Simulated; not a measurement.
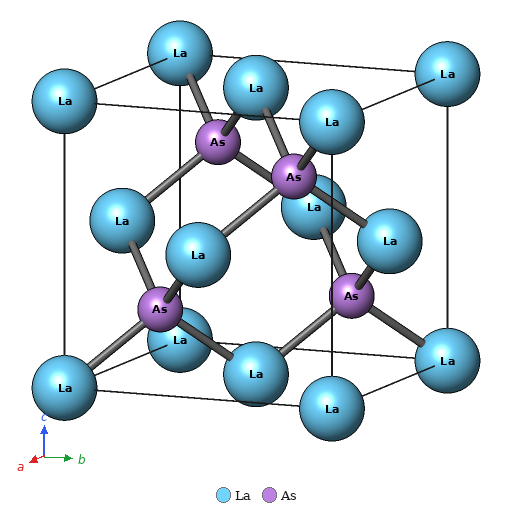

System: LaAs, space group F-43m (No. 216) (cell built by us, not taken from a database). The picture shows the conventional cell.

The given structure:
```cif
data_structure
_symmetry_space_group_name_H-M 'P 1'
_symmetry_Int_Tables_number 1
_cell_length_a 4.7508
_cell_length_b 4.7508
_cell_length_c 4.7508
_cell_angle_alpha 60.000
_cell_angle_beta 60.000
_cell_angle_gamma 60.000
_cell_volume 75.82
loop_
_atom_site_label
_atom_site_type_symbol
_atom_site_fract_x
_atom_site_fract_y
_atom_site_fract_z
_atom_site_occupancy
La1 La 0.00000 0.00000 0.00000 1
As1 As 0.25000 0.25000 0.25000 1
```

How it was computed, with an electronic-structure code: plane-wave density functional theory, PAW datasets, Gaussian smearing 0.05 eV: harmonic lattice thermodynamics at fixed volume from displacements in the supercell given; kB is Boltzmann's constant. Level: PBEsol, no spin polarisation.

| setting | value |
| --- | --- |
| PAW set | soft_2 |
| wave cutoff | 420 eV |
| k mesh of unit cell | 6×6×6 |
| supercell | (2, 2, 2) |

Describe the result: the phonon free energy, phonon entropy and phonon heat capacity against temperature. The temperature takes the values 100, 200, 300, 400, 500, 600, 700, 800, 900, 1000 K.

The phonon free energy falls from 12 meV/atom at temperature 100 K to −515 meV/atom at 1000 K. The phonon entropy rises from 2.460 kB/atom at temperature 100 K to 8.988 kB/atom at 1000 K. The phonon heat capacity rises from 2.320 kB/atom at temperature 100 K to 2.991 kB/atom at 1000 K. The zero point phonon energy is 21.5 meV/atom.

```json
{"temperature (K)": "100", "phonon free energy (meV/atom)": "12", "phonon entropy (kB/atom)": "2.460", "phonon heat capacity (kB/atom)": "2.320"}
{"temperature (K)": "200", "phonon free energy (meV/atom)": "-18", "phonon entropy (kB/atom)": "4.261", "phonon heat capacity (kB/atom)": "2.796"}
{"temperature (K)": "300", "phonon free energy (meV/atom)": "-60", "phonon entropy (kB/atom)": "5.419", "phonon heat capacity (kB/atom)": "2.906"}
{"temperature (K)": "400", "phonon free energy (meV/atom)": "-111", "phonon entropy (kB/atom)": "6.262", "phonon heat capacity (kB/atom)": "2.946"}
{"temperature (K)": "500", "phonon free energy (meV/atom)": "-167", "phonon entropy (kB/atom)": "6.921", "phonon heat capacity (kB/atom)": "2.965"}
{"temperature (K)": "600", "phonon free energy (meV/atom)": "-230", "phonon entropy (kB/atom)": "7.463", "phonon heat capacity (kB/atom)": "2.976"}
{"temperature (K)": "700", "phonon free energy (meV/atom)": "-296", "phonon entropy (kB/atom)": "7.922", "phonon heat capacity (kB/atom)": "2.982"}
{"temperature (K)": "800", "phonon free energy (meV/atom)": "-366", "phonon entropy (kB/atom)": "8.321", "phonon heat capacity (kB/atom)": "2.986"}
{"temperature (K)": "900", "phonon free energy (meV/atom)": "-439", "phonon entropy (kB/atom)": "8.672", "phonon heat capacity (kB/atom)": "2.989"}
{"temperature (K)": "1000", "phonon free energy (meV/atom)": "-515", "phonon entropy (kB/atom)": "8.988", "phonon heat capacity (kB/atom)": "2.991"}
```

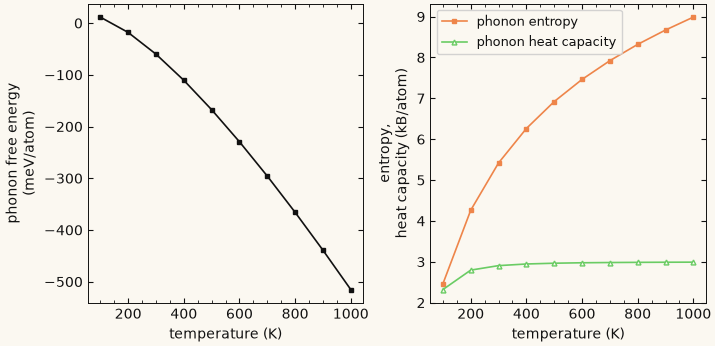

Cost: the PBEsol phonon run behind this took 69 s of wall time on 4 threads of Arm Neoverse V1, with a peak memory of 2.1 GiB. Launch command: `dft run input.yaml --threads 4 --pin off --max-ram 8192MiB --backend cpu --events-out ev --progress --plain --runs-dir out`. The host was shared, so the time is rough. The program was a development build.
